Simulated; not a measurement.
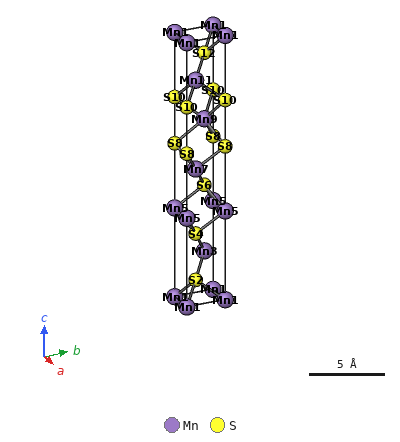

**Figure 1.** The input geometry of run A (ball-and-stick view of the cell of the calculation, seen slightly off an axis; atoms are numbered from 1 in the order of the input). Near neighbours in the crystal (not all of them lie inside the picture): Mn has 6 S at 2.52 to 2.60 Å; S has 6 Mn at 2.52 to 2.60 Å.

## Mending a single-point calculation on MnS

System: MnS (P6₃/mmc, 12 atoms in the cell).
Method of run A: DFT, PBE, plane waves, PAW.

The structure was built on a prototype by a generator; it need not be a known phase. Text and figures count atoms from 1; the logs count them from 0 in places.

The input, run A:
```yaml
crystal:
  lattice:
    - [3.5526207886, 0.0, 0.0]
    - [-1.7763103943, 3.076659853, 0.0]
    - [0.0, 0.0, 18.1684431872]
  atomss:
    - { symbol: Mn, position: [0.0, 0.0, -0.0012777205], spin: 4.33 }
    - { symbol: S, position: [0.6666666667, 0.3333333333, 0.0788580971], spin: 0.13 }
    - { symbol: Mn, position: [0.3333333333, 0.6666666667, 0.1666666667], spin: 4.47 }
    - { symbol: S, position: [0.6666666667, 0.3333333333, 0.2544752363], spin: 0.13 }
    - { symbol: Mn, position: [0.0, 0.0, 0.3346110539], spin: 4.33 }
    - { symbol: S, position: [0.3333333333, 0.6666666667, 0.4166666667], spin: 0.11 }
    - { symbol: Mn, position: [0.6666666667, 0.3333333333, 0.4987222795], spin: 4.33 }
    - { symbol: S, position: [0.0, 0.0, 0.5788580971], spin: 0.13 }
    - { symbol: Mn, position: [0.3333333333, 0.6666666667, 0.6666666667], spin: 4.47 }
    - { symbol: S, position: [0.0, 0.0, 0.7544752363], spin: 0.13 }
    - { symbol: Mn, position: [0.6666666667, 0.3333333333, 0.8346110539], spin: 4.33 }
    - { symbol: S, position: [0.3333333333, 0.6666666667, 0.9166666667], spin: 0.11 }
basis:
  ecutwfc: 420
kpoints:
  mp_grid: { grid: [21, 21, 4] }
hamiltonian:
  xc: pbe
scf:
  occupations: { method: gaussian, width: 0.1 }
  lower_state_search: "off"
  max_iter: 60
output:
  forces: true
  eigenvalues: true
  stress: true
magnetization:
  spin_polarized: true
```

Launched with:
```bash
dft run input.yaml --threads 2 --pin off --max-ram 4096MiB --backend cpu --events-out ev --progress --plain --runs-dir out
```

Hardware: 2 threads of Intel Xeon (Granite Rapids), 128 GiB of memory available, shared host.

Output (run A):
```
Error: YAML parse error: error: line 6 column 3: unknown field `atomss`, expected one of checkpoint, saddle_side, structure_sha256, lattice, periodic, space_group, setting, atoms, reduce_to_primitive, conventional_axes, supercell, defects, symmetry, host
 --> <input>:6:3
  |
4 |     - [-1.7763103943, 3.076659853, 0.0]
5 |     - [0.0, 0.0, 18.1684431872]
6 |   atomss:
  |   ^ unknown field `atomss`, expected one of checkpoint, saddle_side, structure_sha256, lattice, periodic, space_group, setting, atoms, reduce_to_primitive, conventional_axes, supercell, defects, symmetry, host
7 |     - { symbol: Mn, position: [0.0, 0.0, -0.0012777205], spin: 4.33…
8 |     - { symbol: S, position: [0.6666666667, 0.3333333333, 0.0788580…
  |
```

### What went wrong, and how is the input to be mended?

A setting was made wrong on purpose: a misspelt key (`crystal.atoms`). The program refused the input: “YAML parse error: error: line 6 column 3: unknown field `atomss`, expected one of checkpoint, saddle_side, structure_sha256, lattice, periodic, space_group, setting, atoms, reduce_to_primitive, conventional_axes, supercell, defects, symmetry, host --> <input>:6:3 | 4 | - [-1.7763103943, 3.076659853, 0.0] 5 | - [0.0, …”

A run of the same system that converges differs from this input as follows (lines with − go, lines with + come):
```diff
-  atomss:
+  atoms:
-  max_iter: 60
+  populations: true
```

Output, shortened to warnings, some set-up lines, iterations and results (run B):
```
Basis set: ecut = 420 eV, 3847 PW (Γ), exchange–correlation on 48×48×250 points (8 copies of the dense FFT grid, shifted against one another)
Symmetry: 24 space group operations
k-points: 144 of 1764
Initial density: superposition of atomic densities (chi_scale 0.1, normalization cell, long waves kept (reshape's long-wave potential 0.05 eV rms))
[...]
SCF iter   1: F=—  HF=-28815.234550 eV  |F-HF|=—  |Δ(HF+E_count)|=         —  Δρ=1.11e-1 (↑5.13e-2 ↓1.11e-1)  dr2=5.26e1  dr2_m=2.21e0  M=22.677 μB ∫|m|=22.677 μB  β_m=0.30  …
SCF iter   2: F=—  HF=-28809.468068 eV  |F-HF|=—  |Δ(HF+E_count)|=    5.77e0  Δρ=1.84e-2 (↑1.84e-2 ↓1.76e-2)  dr2=1.58e0  dr2_m=2.75e-1  M=26.000 μB ∫|m|=26.000 μB  β_m=0.30  …
SCF iter   3: F=—  HF=-28809.848502 eV  |F-HF|=—  |Δ(HF+E_count)|=   3.80e-1  Δρ=1.40e-2 (↑1.40e-2 ↓1.13e-2)  dr2=6.85e-1  dr2_m=1.52e-1  M=26.138 μB ∫|m|=26.139 μB  β_m=0.30 …
SCF iter   4: F=—  HF=-28810.091242 eV  |F-HF|=—  |Δ(HF+E_count)|=   2.43e-1  Δρ=1.05e-2 (↑1.05e-2 ↓7.80e-3)  dr2=2.37e-1  dr2_m=9.01e-2  M=26.331 μB ∫|m|=26.331 μB  β_m=0.30 …
SCF iter   5: F=—  HF=-28810.292505 eV  |F-HF|=—  |Δ(HF+E_count)|=   2.01e-1  Δρ=7.04e-3 (↑5.71e-3 ↓7.04e-3)  dr2=4.56e-2  dr2_m=6.60e-2  M=26.517 μB ∫|m|=26.517 μB  β_m=0.30 …
[... 8 lines ...]
SCF iter  14: F=—  HF=-28810.443909 eV  |F-HF|=—  |Δ(HF+E_count)|=   1.23e-6  Δρ=8.08e-6 (↑6.89e-6 ↓8.08e-6)  dr2=8.54e-7  dr2_m=1.85e-8  M=26.709 μB ∫|m|=26.717 μB  β_m=0.94 …
SCF iter  15: F=—  HF=-28810.443909 eV  |F-HF|=—  |Δ(HF+E_count)|=   2.69e-8  Δρ=4.40e-6 (↑3.53e-6 ↓4.40e-6)  dr2=2.37e-7  dr2_m=5.56e-9  M=26.709 μB ∫|m|=26.717 μB  β_m=0.88 …
SCF iter  16: F=-28810.443909 eV  HF=-28810.443909 eV  |F-HF|=1.71e-8  |Δ(HF+E_count)|=   9.13e-9  Δρ=1.04e-6 (↑1.04e-6 ↓8.80e-7)  dr2=1.98e-8  dr2_m=5.88e-11  M=26.709 μB …
SCF iter  17: F=-28810.443909 eV  HF=-28810.443909 eV  |F-HF|=7.42e-10  |Δ(HF+E_count)|=  1.93e-10  Δρ=3.47e-7 (↑3.47e-7 ↓1.91e-7)  dr2=1.03e-9  dr2_m=2.19e-11  M=26.709 μB …
SCF 1 converged in 17 iterations: F = -28810.443909 eV  dr2 = 1.03e-9
SCF converged after 17 iterations
an eigenvalue changed by more than its tolerance at an iteration that met the thresholds in force, so the SCF went on 1 time: the last check found none over its tolerance
Magnetization: 26.7091 μB (76.3546 up, 49.6454 down)
Absolute magnetization: 26.7167 μB (∫|ρ↑−ρ↓|, with the PAW one-centre terms)
Spin contamination: 0.2750 ħ² per cell (⟨S²⟩ above its minimum at these occupations)
Per-site moments (μB) at R_I (Å): [(3.9508114448784175, 1.0375673366100417), (0.11820271422594339, 1.0375673366100417), (4.073039565671862, 1.0718782021549509), (0.11820271422594227, 1.037567336610041), (3.950811444878412, 1.037567336610041), (0.10629237041242297, 1.0459612922417294), …
Free energy (F): -28810.443909 eV
Harris-Foulkes:  -28810.443909 eV  (|F-HF|=7.42e-10)
Internal energy: -28810.412121 eV  (E = F + TS)
E sigma→0 (E₀):  -28810.428015 eV
Entropy (-TS):   -0.031789 eV (-2.649 meV/atom)
Fermi energy:    11.321430 eV
--- Per-component energies (eV) ---
  E_band       = -1670.521623
  E_kinetic    = 2448.178600
  E_local      = -14362.697778  (includes V_loc(G=0)·N_el)
  E_nonlocal   = 1679.517193
  E_hartree    = 5913.655011
  E_xc         = -1252.862574
  E_vxc        = -1381.915448  (∫ρ·V_xc dr)
  E_paw        = -11441.039133  (= ΣΔE_a)
  E_vpaw       = -1880.912250  (= ΣTr[D̂ρ^β])
  E_aug_tail   = -0.000047  (compensation charges beyond the density's cutoff)
  E_ewald      = -11795.163393
  E_smearing   = -0.031789  (= −TS)
  E_closure    = 0.000000  (closes the sum)
  Σ components = -28810.443909   (vs F -28810.443909, Δ=0.00e0)
--- Forces (eV/Å), atoms counted from 1 ---
  atom   1  Mn    -0.00000000    -0.00000000     0.00520603
  atom   2  S      0.00000000    -0.00000000    -0.00537868
  atom   3  Mn     0.00000000     0.00000000     0.00000000
  atom   4  S      0.00000000    -0.00000000     0.00537868
  atom   5  Mn     0.00000000    -0.00000000    -0.00520603
  atom   6  S      0.00000000     0.00000000     0.00000000
  atom   7  Mn     0.00000000     0.00000000     0.00520603
  atom   8  S      0.00000000     0.00000000    -0.00537868
  atom   9  Mn     0.00000000    -0.00000000     0.00000000
  atom  10  S      0.00000000     0.00000000     0.00537868
  atom  11  Mn     0.00000000     0.00000000    -0.00520603
  atom  12  S      0.00000000     0.00000000     0.00000000
  max |Σ_I F_I| component: 9.69e-18 eV/Å
--- Stress (GPa, compression-positive) ---
        0.252604       0.000000       0.000000
[...]
```

The two runs side by side:

| quantity | run A | run B |
| --- | --- | --- |
| outcome | refused | converged |
| free energy per atom (eV) | – | −2400.8703 |
| gap on the mesh (eV) | – | 0.00 |
| net moment of the cell (μB) | – | 26.71 |
| absolute moment of the cell (μB) | – | 26.72 |
| pressure (GPa) | – | 0.25 |
| volume per atom (Å³) | – | 16.55 |
| largest force (eV/Å) | – | 0.005 |
| SCF iterations | – | 17 |
| irreducible k-points | – | 144 |
| plane waves at Γ | – | 3847 |
